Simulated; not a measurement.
# Conductance against length: 1,4-phenylene with amine ends, between Au (111) faces with adatoms, and longer members, part 4 of 5

How fast does the conductance fall as the molecule grows?

DFT PBE, plane waves, PAW; relaxation of a junction, electrodes held but for their tips (the session's first sound run).

So far, conductance (G₀): step 3 (transmission between the leads, 90 atoms, molecule …) 0.0259; step 6 (100 atoms, molecule oligophenyl 2, amine ends, units 2) 0.00798.

## (8) Relaxation of the scattering region, 110 atoms, molecule oligophenyl 3, amine ends, units 3

This step: DFT PBE, plane waves, PAW; relaxation of a junction, electrodes held but for their tips.

System of this step: para-terphenylene with amine ends, between Au (111) faces with adatoms. The cell holds 110 atoms: 74 Au, 2 N, 18 C and 16 H. Its edges and angles: a = 8.825 Å, b = 8.825 Å, c = 36.918 Å, α = 90.0°, β = 90.0°, γ = 60.0°. Electrodes: Au (111) 3x3 face with an adatom; the apex atoms were set 15.638 Å apart; the free molecule is Nc1ccc(-c2ccc(-c3ccc(N)cc3)cc2)cc1. Regions: lower lead, 37 atoms (37 Au); bridge, 36 atoms (2 N, 18 C and 16 H); upper lead, 37 atoms (37 Au). The structure is stacked along c, and the current runs across the ab planes.

The bridge and the electrodes' tips relax, while 72 atoms stay at the lead's spacing, so that the ends still repeat as a lead.

input.yaml

```yaml
crystal:
  lattice:
    - [8.8246926292, 0.0, 0.0]
    - [4.4123463146, 7.6424079975, 0.0]
    - [0.0, 0.0, 36.917704253]
  atoms:
    - { symbol: Au, position: [0.722222222, 0.722222222, 0.0] }
    - { symbol: Au, position: [0.722222222, 0.055555556, 0.0] }
    - { symbol: Au, position: [0.722222222, 0.388888889, 0.0] }
    - { symbol: Au, position: [0.055555556, 0.722222222, 0.0] }
    - { symbol: Au, position: [0.055555556, 0.055555556, 0.0] }
    - { symbol: Au, position: [0.055555556, 0.388888889, 0.0] }
    - { symbol: Au, position: [0.388888889, 0.722222222, 0.0] }
    - { symbol: Au, position: [0.388888889, 0.055555556, 0.0] }
    - { symbol: Au, position: [0.388888889, 0.388888889, 0.0] }
    - { symbol: Au, position: [0.833333333, 0.833333333, 0.065057597] }
    - { symbol: Au, position: [0.833333333, 0.166666667, 0.065057597] }
    - { symbol: Au, position: [0.833333333, 0.5, 0.065057597] }
    - { symbol: Au, position: [0.166666667, 0.833333333, 0.065057597] }
    - { symbol: Au, position: [0.166666667, 0.166666667, 0.065057597] }
    - { symbol: Au, position: [0.166666667, 0.5, 0.065057597] }
    - { symbol: Au, position: [0.5, 0.833333333, 0.065057597] }
    - { symbol: Au, position: [0.5, 0.166666667, 0.065057597] }
    - { symbol: Au, position: [0.5, 0.5, 0.065057597] }
    - { symbol: Au, position: [0.944444444, 0.944444444, 0.130115194] }
    - { symbol: Au, position: [0.944444444, 0.277777778, 0.130115194] }
    - { symbol: Au, position: [0.944444444, 0.611111111, 0.130115194] }
    - { symbol: Au, position: [0.277777778, 0.944444444, 0.130115194] }
    - { symbol: Au, position: [0.277777778, 0.277777778, 0.130115194] }
    - { symbol: Au, position: [0.277777778, 0.611111111, 0.130115194] }
    - { symbol: Au, position: [0.611111111, 0.944444444, 0.130115194] }
    - { symbol: Au, position: [0.611111111, 0.277777778, 0.130115194] }
    - { symbol: Au, position: [0.611111111, 0.611111111, 0.130115194] }
    - { symbol: Au, position: [0.055555556, 0.055555556, 0.195172791] }
    - { symbol: Au, position: [0.055555556, 0.388888889, 0.195172791] }
    - { symbol: Au, position: [0.055555556, 0.722222222, 0.195172791] }
[... 7 lines left out ...]
    - { symbol: "N", position: [0.241306421, 0.60414008, 0.282044496] }
    - { symbol: C, position: [0.278859322, 0.589084329, 0.319127967] }
    - { symbol: C, position: [0.294633848, 0.719428658, 0.337158962] }
    - { symbol: C, position: [0.347306961, 0.698542219, 0.373460512] }
    - { symbol: C, position: [0.390871128, 0.54414516, 0.39236984] }
    - { symbol: C, position: [0.382149045, 0.410715833, 0.373508012] }
    - { symbol: C, position: [0.329599524, 0.432035252, 0.337195204] }
    - { symbol: C, position: [0.446354294, 0.521743011, 0.430523976] }
    - { symbol: C, position: [0.363900102, 0.473441457, 0.456865596] }
    - { symbol: C, position: [0.416599818, 0.45209653, 0.493179405] }
    - { symbol: C, position: [0.553635484, 0.478250314, 0.504418378] }
    - { symbol: C, position: [0.636089286, 0.526552317, 0.478076734] }
    - { symbol: C, position: [0.583389416, 0.547897528, 0.441762941] }
    - { symbol: C, position: [0.609120425, 0.455845919, 0.542572467] }
    - { symbol: C, position: [0.652675781, 0.301451842, 0.561482071] }
    - { symbol: C, position: [0.705351742, 0.280562538, 0.597783457] }
    - { symbol: C, position: [0.721138469, 0.410900601, 0.615814019] }
    - { symbol: C, position: [0.670407025, 0.567947258, 0.597746583] }
    - { symbol: C, position: [0.617854259, 0.589269503, 0.56143396] }
    - { symbol: "N", position: [0.758694369, 0.395842945, 0.652897335] }
    - { symbol: H, position: [0.19304747, 0.527410346, 0.273390286] }
    - { symbol: H, position: [0.168331849, 0.729630453, 0.273376636] }
    - { symbol: H, position: [0.265566592, 0.839339209, 0.323174007] }
    - { symbol: H, position: [0.354107882, 0.804685818, 0.386908493] }
    - { symbol: H, position: [0.419701003, 0.286848331, 0.386816784] }
    - { symbol: H, position: [0.329035989, 0.324021237, 0.323190334] }
    - { symbol: H, position: [0.255713694, 0.453749391, 0.449362633] }
    - { symbol: H, position: [0.347743628, 0.416544697, 0.512827314] }
    - { symbol: H, position: [0.744276141, 0.546243801, 0.485579615] }
    - { symbol: H, position: [0.652245448, 0.583449352, 0.422115] }
    - { symbol: H, position: [0.645865993, 0.195312425, 0.548034442] }
    - { symbol: H, position: [0.734411741, 0.160654591, 0.611768617] }
    - { symbol: H, position: [0.670980154, 0.675957164, 0.611751132] }
    - { symbol: H, position: [0.580309515, 0.713134948, 0.54812507] }
    - { symbol: H, position: [0.8316616, 0.270352097, 0.661565378] }
    - { symbol: H, position: [0.806961015, 0.472566553, 0.661551279] }
[... 29 lines left out ...]
    - { symbol: Au, position: [0.611111111, 0.944444444, 0.934942403] }
    - { symbol: Au, position: [0.611111111, 0.277777778, 0.934942403] }
    - { symbol: Au, position: [0.944444444, 0.611111111, 0.934942403] }
    - { symbol: Au, position: [0.944444444, 0.944444444, 0.934942403] }
    - { symbol: Au, position: [0.944444444, 0.277777778, 0.934942403] }
    - { symbol: Au, position: [0.277777778, 0.611111111, 0.934942403] }
    - { symbol: Au, position: [0.277777778, 0.944444444, 0.934942403] }
    - { symbol: Au, position: [0.277777778, 0.277777778, 0.934942403] }
kpoints:
  mp_grid: { grid: [2, 2, 1] }
scf:
  occupations: { method: fermi_dirac, width: 0.1 }
hamiltonian:
  xc: pbe
relax:
  constraints:
    - { sites: [0, 1, 2, 3, 4, 5, 6, 7, 8, 9, 10, 11, 12, 13, 14, 15, 16, 17, 18, 19, 20, 21, 22, 23, 24, 25, 26, 27, 28, 29, 30, 31, 32, 33, 34, 35, 74, 75, 76, 77, 78, 79, 80, 81, 82, 83, 84, 85, 86, 87, 88, 89, 90, 91, 92, 93, 94, 95, 96, 97, 98, 99, 100, 101, 102, 103, 104, 105, 106, 107, 108, 109] }
  f_tol: 0.05
  max_steps: 35
```

Launch:

```
$ dft run input.yaml --threads 16 --pin off --max-ram 61440MiB --backend cuda --events-out ev --progress --plain --runs-dir out --max-vram 78GiB
```

Numbers of over 12 decimals in the logs are rounded to 6 here.

What it wrote:

```text
Warning: at least one further symmetry operation maps every atom of the structure, as the run holds it, onto an atom to within 2.54e-5 (fractional), and is not used: no operation is sought that the atoms, as the run holds them, miss by more than 2.00e-5, twice crystal.symmetry.tolerance (1.0e-5). The run uses 1 unitary operations. The run imposes no operation that its atoms and lattice do not hold. Figures that only  [...]
[...]
Crystal: 110 atoms, lattice volume = 2489.800 Å³
[...]
- { symbol: Au, position: [0.277778, 0.944444, 0.739769613] }
    - { symbol: Au, position: [0.611111, 0.277777778, 0.739769613] }
    - { symbol: Au, position: [0.611111111, 0.611111111, 0.739769613] }
    - { symbol: Au, position: [0.611111, 0.944444, 0.739769613] }
    - { symbol: Au, position: [0.944444, 0.277777778, 0.739769613] }
[...]
- { symbol: Au, position: [0.944444, 0.277777778, 0.934942403] }
    - { symbol: Au, position: [0.277778, 0.611111111, 0.934942403] }
    - { symbol: Au, position: [0.277778, 0.944444, 0.934942403] }
    - { symbol: Au, position: [0.277778, 0.277777778, 0.934942403] }
[key lines of the parts left out:]
SCF converged after 4 iterations
```

Elapsed: 18 s, on 1 × NVIDIA GB200 with 16 threads of Arm Neoverse V2, shared host; peak memory 2 GiB; 56 s of CPU time.

Step by step:

| step | energy less that of the first step (eV) | largest force component (eV/Å) |
| --- | --- | --- |
| 1 | 0.0000 | 1.3235 |
| 2 | -0.2856 | 0.5906 |
| 3 | -0.3946 | 0.1367 |
| 4 | -0.4379 | 0.1326 |
| 5 | -0.4591 | 0.1045 |
| 6 | -0.4695 | 0.0831 |
| 7 | -0.4745 | 0.0306 |
| 8 | -0.4745 | 0.0307 |

The atoms that moved most (Å):

| atom | dx | dy | dz | length |
| --- | --- | --- | --- | --- |
| H65 | 0.272 | -0.525 | -0.022 | 0.592 |
| H67 | -0.272 | 0.525 | 0.022 | 0.592 |
| H62 | -0.365 | 0.235 | 0.167 | 0.465 |
| H71 | 0.365 | -0.235 | -0.167 | 0.465 |
| H63 | -0.319 | 0.222 | 0.124 | 0.408 |
| H70 | 0.319 | -0.222 | -0.124 | 0.408 |
| C43 | -0.297 | 0.201 | 0.132 | 0.382 |
| C56 | 0.297 | -0.201 | -0.132 | 0.382 |

The largest force component on a free atom ends at 0.031 eV/Å, under the limit of 0.05. The apex atoms end 15.87 Å apart, and their nearest bridge atoms lie at 2.33 Å (Au–N) and 2.33 Å (Au–N).

## (9) Transmission between the leads, 110 atoms, molecule oligophenyl 3, amine ends, units 3

This step: DFT PBE, plane waves, PAW; transmission of a junction between electrodes.

The transmission is computed for this geometry in the same way.

input.yaml

```yaml
crystal:
  lattice:
    - [8.8246926292, 0.0, 0.0]
    - [4.4123463146, 7.6424079975, 0.0]
    - [0.0, 0.0, 36.917704253]
  atoms:
    - { symbol: Au, position: [0.722222222, 0.722222222, 0.0] }
    - { symbol: Au, position: [0.722222222, 0.055555556, 0.0] }
    - { symbol: Au, position: [0.722222222, 0.388888889, 0.0] }
    - { symbol: Au, position: [0.055555556, 0.722222222, 0.0] }
    - { symbol: Au, position: [0.055555556, 0.055555556, 0.0] }
    - { symbol: Au, position: [0.055555556, 0.388888889, 0.0] }
    - { symbol: Au, position: [0.388888889, 0.722222222, 0.0] }
    - { symbol: Au, position: [0.388888889, 0.055555556, 0.0] }
    - { symbol: Au, position: [0.388888889, 0.388888889, 0.0] }
    - { symbol: Au, position: [0.833333333, 0.833333333, 0.065057597] }
    - { symbol: Au, position: [0.833333333, 0.166666667, 0.065057597] }
    - { symbol: Au, position: [0.833333333, 0.5, 0.065057597] }
    - { symbol: Au, position: [0.166666667, 0.833333333, 0.065057597] }
    - { symbol: Au, position: [0.166666667, 0.166666667, 0.065057597] }
    - { symbol: Au, position: [0.166666667, 0.5, 0.065057597] }
    - { symbol: Au, position: [0.5, 0.833333333, 0.065057597] }
    - { symbol: Au, position: [0.5, 0.166666667, 0.065057597] }
    - { symbol: Au, position: [0.5, 0.5, 0.065057597] }
    - { symbol: Au, position: [0.944444444, 0.944444444, 0.130115194] }
    - { symbol: Au, position: [0.944444444, 0.277777778, 0.130115194] }
    - { symbol: Au, position: [0.944444444, 0.611111111, 0.130115194] }
    - { symbol: Au, position: [0.277777778, 0.944444444, 0.130115194] }
    - { symbol: Au, position: [0.277777778, 0.277777778, 0.130115194] }
    - { symbol: Au, position: [0.277777778, 0.611111111, 0.130115194] }
    - { symbol: Au, position: [0.611111111, 0.944444444, 0.130115194] }
    - { symbol: Au, position: [0.611111111, 0.277777778, 0.130115194] }
    - { symbol: Au, position: [0.611111111, 0.611111111, 0.130115194] }
    - { symbol: Au, position: [0.055555556, 0.055555556, 0.195172791] }
    - { symbol: Au, position: [0.055555556, 0.388888889, 0.195172791] }
    - { symbol: Au, position: [0.055555556, 0.722222222, 0.195172791] }
[... 7 lines left out ...]
    - { symbol: "N", position: [0.2434578137, 0.6116143423, 0.2837978724] }
    - { symbol: C, position: [0.2628116584, 0.6044286411, 0.3219153314] }
    - { symbol: C, position: [0.2744557182, 0.7376097034, 0.3399763487] }
    - { symbol: C, position: [0.3217552227, 0.716954588, 0.3762292058] }
    - { symbol: C, position: [0.3579531069, 0.5643762599, 0.3951691242] }
    - { symbol: C, position: [0.3353779434, 0.4370083584, 0.3770942659] }
    - { symbol: C, position: [0.2884752772, 0.456043613, 0.3408037069] }
    - { symbol: C, position: [0.4272138434, 0.534073953, 0.4322658426] }
    - { symbol: C, position: [0.3825907551, 0.4449962105, 0.457818978] }
    - { symbol: C, position: [0.4540727279, 0.4115525173, 0.492369784] }
    - { symbol: C, position: [0.5727785951, 0.4659170612, 0.502676487] }
    - { symbol: C, position: [0.6174015857, 0.5549947973, 0.4771233112] }
    - { symbol: C, position: [0.5459193263, 0.5884388045, 0.4425725496] }
    - { symbol: C, position: [0.6420405166, 0.4356140808, 0.5397731323] }
    - { symbol: C, position: [0.6782345342, 0.2830376864, 0.5587133875] }
    - { symbol: C, position: [0.7255358218, 0.2623821566, 0.5949661307] }
    - { symbol: C, position: [0.7371858067, 0.3955608695, 0.613026741] }
    - { symbol: C, position: [0.711526172, 0.5439436704, 0.5941380231] }
    - { symbol: C, position: [0.6646215325, 0.5629792875, 0.5578475851] }
    - { symbol: "N", position: [0.7565415389, 0.3883756282, 0.6511441682] }
    - { symbol: H, position: [0.1905140184, 0.5404128251, 0.2736868995] }
    - { symbol: H, position: [0.1757792727, 0.7352345111, 0.2732510825] }
    - { symbol: H, position: [0.2502997857, 0.8547657911, 0.3252220001] }
    - { symbol: H, position: [0.3314468692, 0.8205061156, 0.390260027] }
    - { symbol: H, position: [0.3629134528, 0.317641497, 0.391328142] }
    - { symbol: H, position: [0.2783881195, 0.3530663444, 0.3265575917] }
    - { symbol: H, position: [0.2868069187, 0.4061985948, 0.4507214167] }
    - { symbol: H, position: [0.4129415279, 0.3478947074, 0.5122388821] }
    - { symbol: H, position: [0.7131857249, 0.5937921135, 0.4842207623] }
    - { symbol: H, position: [0.5870502393, 0.6520967075, 0.4227034325] }
    - { symbol: H, position: [0.6685384187, 0.1794878582, 0.5446829324] }
    - { symbol: H, position: [0.7496885409, 0.1452277157, 0.6097207165] }
    - { symbol: H, position: [0.7216179961, 0.6469190683, 0.6083837967] }
    - { symbol: H, position: [0.6370892503, 0.6823446353, 0.5436135065] }
    - { symbol: H, position: [0.8242167054, 0.264755538, 0.6616910946] }
    - { symbol: H, position: [0.8094898121, 0.4595737667, 0.6612547647] }
[... 29 lines left out ...]
    - { symbol: Au, position: [0.611111111, 0.944444444, 0.934942403] }
    - { symbol: Au, position: [0.611111111, 0.277777778, 0.934942403] }
    - { symbol: Au, position: [0.944444444, 0.611111111, 0.934942403] }
    - { symbol: Au, position: [0.944444444, 0.944444444, 0.934942403] }
    - { symbol: Au, position: [0.944444444, 0.277777778, 0.934942403] }
    - { symbol: Au, position: [0.277777778, 0.611111111, 0.934942403] }
    - { symbol: Au, position: [0.277777778, 0.944444444, 0.934942403] }
    - { symbol: Au, position: [0.277777778, 0.277777778, 0.934942403] }
kpoints:
  mp_grid: { grid: [4, 4, 1] }
scf:
  occupations: { method: fermi_dirac, width: 0.1 }
hamiltonian:
  xc: pbe
output:
  transmission: { leads: [[101, 0]], e_range: [-0.7, 0.7], de: 0.035, kmesh: [4, 4] }
  dos: { projected: true, e_range: [-5, 4] }
  write_potential: true
  write_density: true
  volumetric_format: npy
```

What it wrote:

```text
[...]
SCF 1 converged in 10 iterations: F = -978583.533936 eV  dr2 = 1.57e-8
[...]
SCF converged after 10 iterations
[...]
--- Transmission ---
  basis      : 595 plane waves across, 55 finite elements along
  points     : 10, standing for a mesh of 4 x 4
  on the GPU : 10 of these points
[...]
filled         : 0.3 meV over the level at which it is neutral
    channels       : 7.687500e0 a spin
[...]
junction   : crystal 0 to crystal 0, -0.50 to 34.01 Å
    transmission   : 1.757116e-3 a spin
[...]
resistance     : 4.9133e0 Ω µm² beyond half of each lead's own
```

Run time: 4.6 min. Hardware: 1 × NVIDIA GB200 with 16 threads; peak memory 20 GiB.

The transmission, one spin by energy, zero at the Fermi level:

| energy (eV) | transmission, one spin |
| --- | --- |
| -0.700 | 0.0253 |
| -0.595 | 0.0151 |
| -0.490 | 0.0078 |
| -0.385 | 0.00462 |
| -0.280 | 0.00333 |
| -0.175 | 0.00257 |
| -0.070 | 0.00202 |
| 0.000 | 0.00176 |
| 0.070 | 0.00156 |
| 0.175 | 0.00138 |
| 0.210 | 0.00153 |
| 0.280 | 7.7e-4 |
| 0.385 | 6.6e-4 |
| 0.490 | 6.1e-4 |
| 0.595 | 6.0e-4 |
| 0.700 | 6.2e-4 |

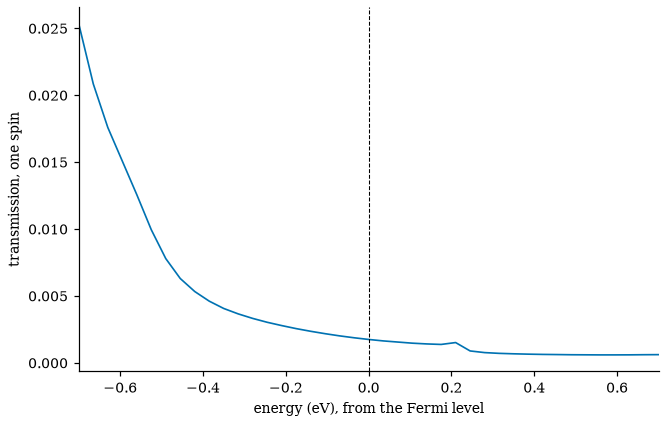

Transmission, one spin, plotted against energy.

The conductance is 0.00177 G₀. The conductance is 0.22 times that of the last run that gave one. The lead's Hamiltonian steps by 31.5 meV, which the program calls too much for a lead. The largest term of the program's error estimate is 55 %, from band edges of the leads and from resonances.

## (10) Side by side

Times are for 1 × NVIDIA GB200 with 16 threads of Arm Neoverse V2, shared host. The series side by side:

| no. | molecule | units | transmission at the Fermi level | step of the lead's Hamiltonian (meV) | conductance per area (S/m²) | conductance (G₀) | added resistance times area (Ω um²) | time | memory (GiB) |
| --- | --- | --- | --- | --- | --- | --- | --- | --- | --- |
| 1 | oligophenyl 1, amine ends | 1 | 0.02573 | 31.1 | 2.97e12 | 0.02586 | 0.3355 | 3 min | 18 |
| 2 | oligophenyl 2, amine ends | 2 | 0.007917 | 26.4 | 9.17e11 | 0.007978 | 1.090 | 8.8 min | 18 |
| 3 | oligophenyl 3, amine ends | 3 | 0.001757 | 31.5 | 2.03e11 | 0.001771 | 4.913 | 4.6 min | 20 |

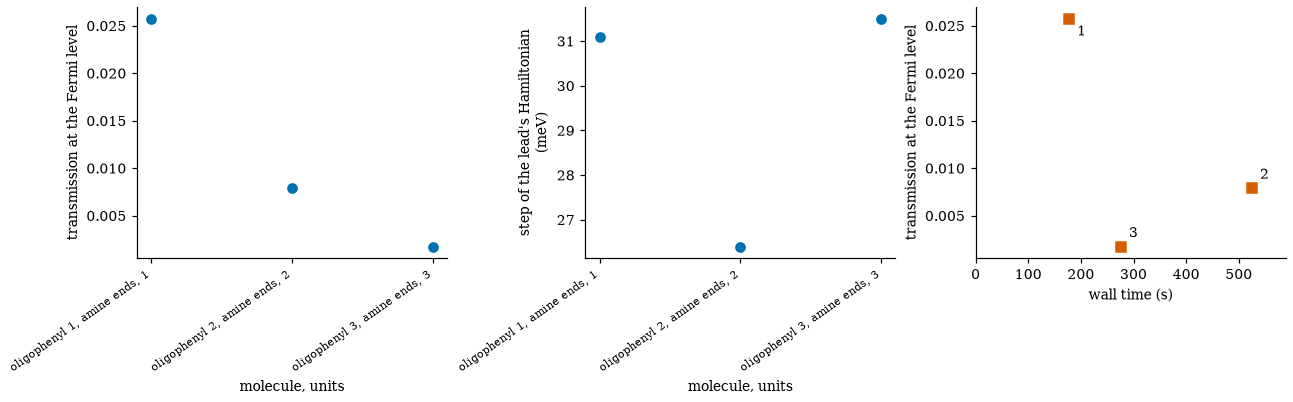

The series as plots; the last panel sets the first result against cost, with the runs numbered as in the table.

(Continued in part 5 of 5.)

[Logs are printed without paths, hosts, clocks, repeated set-up lines and the standing remarks that a program may print on its own settings, such as how far it seeks lower states.]

[Hosts, paths, dates, database ids (printed as entryN), source tags and the programs' standing remarks are cut or masked in the printed files.]
